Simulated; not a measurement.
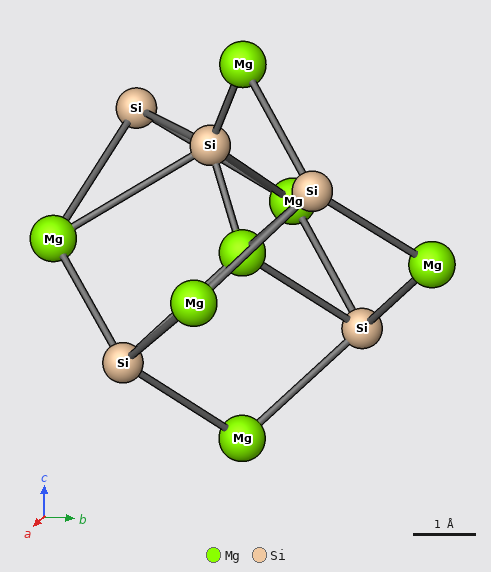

Starting structure of a defect cell of composition Mg64Si33 (cell charge −1). Style: ball-and-stick. Shown: the atoms within 4.2 Å of the atom that moves most (axes of the cell of the calculation (origin shifted)), slightly off an axis.

Level of theory: DFT, PBEsol, PAW, plane waves.

Set-up: plane-wave cutoff 420 eV; k-point mesh 1 × 1 × 1; mesh shifted by (0.25, 0.25, 0.25); collinear spin; atoms relaxed in a fixed cell; force threshold 0.03 eV/Å; at most 80 steps.

```xyz
97
Lattice="12.6495 0.0000 0.0000 0.0000 12.6495 0.0000 0.0000 0.0000 12.6495" Properties=species:S:1:pos:R:3 pbc="T T T"
Mg    4.7427    1.5540    1.5712
Mg    4.7257    1.6060    7.9092
Mg    4.7442    7.9337    1.6012
Mg    4.7339    7.8895    7.9090
Mg   11.0704    1.5602    1.5794
Mg   11.0586    1.5727    7.9107
Mg   11.0626    7.9206    1.5858
Mg   11.0849    7.9111    7.9346
Mg    1.5592    4.7579    1.5673
Mg    1.5912    4.7551    7.9400
Mg    1.5955   11.0799    1.5593
Mg    1.5989   11.0580    7.8888
Mg    7.8737    4.7356    1.5803
Mg    7.8722    4.7174    7.9023
Mg    7.9686   11.0375    1.6176
Mg    7.9568   11.0522    7.8943
Mg    1.5751    1.5410    4.7408
Mg    1.5703    1.5454   11.0668
Mg    1.5937    7.8892    4.7498
Mg    1.5985    7.9309   11.0537
Mg    7.8902    1.5854    4.7331
Mg    7.9459    1.5934   11.0409
Mg    7.9166    7.8919    4.7269
Mg    7.9021    7.9253   11.0618
Mg    1.5596    1.5909    1.5806
Mg    1.5991    1.5485    7.8664
Mg    1.5891    7.9019    1.5574
Mg    1.5864    7.8876    7.8988
Mg    7.9135    1.5719    1.5835
Mg    7.8997    1.5412    7.9164
Mg    7.8898    7.8808    1.6005
Mg    7.9403    7.9075    7.9020
Mg    4.7740    4.7059    4.7382
Mg    4.7139    4.7566   11.0836
Mg    4.7750   11.0977    4.7086
Mg    4.7576   11.0828   11.0766
Mg   11.0594    4.7502    4.7515
Mg   11.0467    4.7300   11.0752
Mg   11.0726   11.0740    4.7635
Mg   11.0627   11.0610   11.0814
Mg    4.7361    4.7433    1.5776
Mg    4.7488    4.7125    7.8915
Mg    4.7426   11.0787    1.5850
Mg    4.6955   11.0729    7.9268
Mg   11.0825    4.7532    1.5432
Mg   11.0217    4.7120    7.8897
Mg   11.0479   11.0846    1.5833
Mg   11.0571   11.0753    7.9040
Mg    4.7240    1.5983    4.7611
Mg    4.7112    1.5855   11.0516
Mg    4.7611    7.9009    4.7367
Mg    4.7578    7.9282   11.0575
Mg   11.1045    1.5679    4.7084
Mg   11.0956    1.5754   11.0719
Mg   11.0547    7.9088    4.7356
Mg   11.0701    7.8854   11.0876
Mg    1.5971    4.7543    4.7445
Mg    1.5943    4.7490   11.0446
Mg    1.6093   11.0516    4.7326
Mg    1.6187   11.0849   11.0472
Mg    7.9331    4.7321    4.7456
Mg    7.8997    4.7872   11.0963
Mg    7.8993   11.0604    4.7527
Mg    7.9067   11.0911   11.0853
Si    0.0203    0.0333    0.0094
Si    0.0189    0.0146    6.3263
Si   12.6276    6.3161   12.6337
Si    0.0209    6.3378    6.3361
Si    6.3527   12.6385    0.0150
Si    6.3185   12.6292    6.3398
Si    6.3081    6.3394   12.6453
Si    5.4690    5.4725    6.3209
Si    3.1854    3.1580    0.0060
Si    3.1579    3.1526    6.2966
Si    3.1773    9.4731    0.0151
Si    3.1918    9.4746    6.3161
Si    9.5078    3.1384    0.0114
Si    9.4605    3.1667    6.3243
Si    9.5014    9.4798    0.0117
Si    9.5096    9.4835    6.3098
Si    3.1510    0.0321    3.1788
Si    3.1552    0.0088    9.5112
Si    3.1523    6.3335    3.1573
Si    3.1671    6.3140    9.4260
Si    9.4746    0.0105    3.1338
Si    9.5246   12.6353    9.4653
Si    9.4764    6.3061    3.1906
Si    9.4524    6.3318    9.4604
Si    0.0224    3.1666    3.1635
Si   12.5969    3.1662    9.4964
Si    0.0115    9.4750    3.1599
Si    0.0347    9.4877    9.4950
Si    6.3536    3.1717    3.1476
Si    6.3274    3.1992    9.4833
Si    6.3477    9.4808    3.1438
Si    6.3205    9.5103    9.4630
Si    7.1952    7.1639    6.2853
```

Where does the relaxation end?

Mg23 moves most: 0.60 Å along [1 1 −1]. By element the largest moves are Mg 0.60 Å, Si 0.16 Å. The cell stays as it was. Near-neighbour distances that change, for instance: Mg23–Si97 1.865 → 2.490 Å, Mg32–Si97 1.929 → 2.488 Å, Si72–Si97 2.417 → 2.211 Å, Mg61–Si97 2.971 → 2.769 Å. Bond angles that change, for instance: Si95–Mg23–Si97 119.2° → 105.5°, Si87–Mg23–Si97 118.0° → 104.8°, Si80–Mg23–Si87 109.4° → 117.9°. Over 6 geometry steps the energy falls by 10.059 eV per cell of the calculation. Largest force component: 9.5 eV/Å at the start, 0.023 eV/Å at the end. Cost: 11 s on 1 × NVIDIA GB200 with 8 threads of Arm Neoverse-V2, peak memory 2.2 GiB.

After the run, drawn alike:

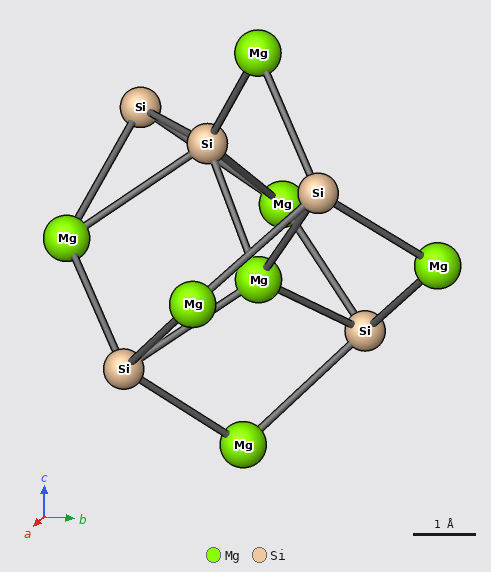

Limits of the set-up: the cell is charged, on a uniform background, and energies carry no finite-size correction.
